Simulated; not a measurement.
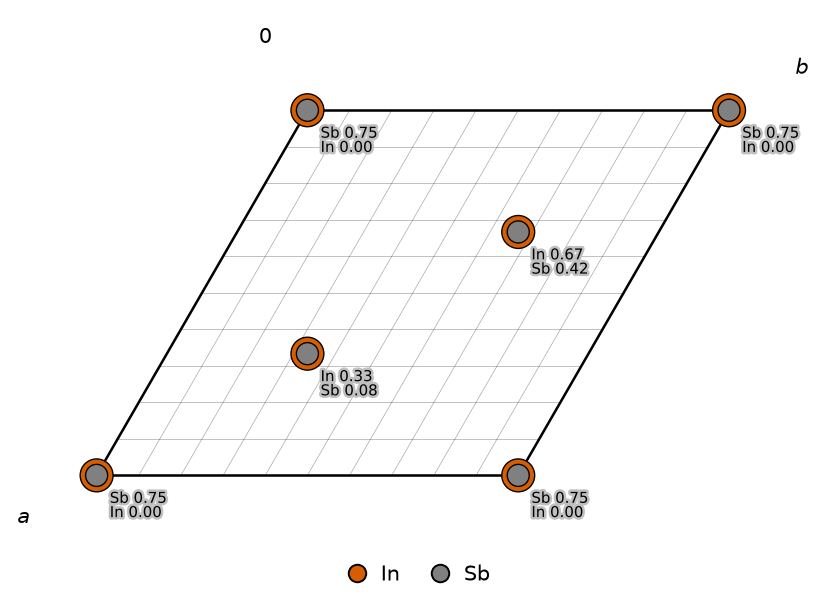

Plan of a unit cell projected along c (a down the page, b across); the numbers are heights as fractions of c, and atoms on the cell's edges are repeated. The grid marks tenths of a and b. Source: the end point of a relaxation with the program, DFT PBE, scalar-relativistic, plane waves, PAW; the starting structure was generated, so it need not be a known form of this composition. The drawing is computed from the coordinates (standard cell, symmetry found to 0.002 Å).

a = 4.693 Å, b = 4.693 Å, c = 11.486 Å, α = 90.00°, β = 90.00°, γ = 120.00°.

**What does the cell contain?**

3 In, 3 Sb: InSb, Z = 3.

**Give the fractional coordinates of all atoms, to two places.**

| atom | x | y | z |
| --- | --- | --- | --- |
| In | 0.33 | 0.67 | 0.67 |
| Sb | 0.33 | 0.67 | 0.42 |
| In | 0.00 | 0.00 | 0.00 |
| Sb | 0.00 | 0.00 | 0.75 |
| In | 0.67 | 0.33 | 0.33 |
| Sb | 0.67 | 0.33 | 0.08 |

Run time: a run of the PBE cell relaxation behind this (6 atoms in its input) took 4.9 min on one thread of Arm Neoverse V1, with a peak memory of 0.78 GiB. The host was shared with other jobs. The program was a development build.
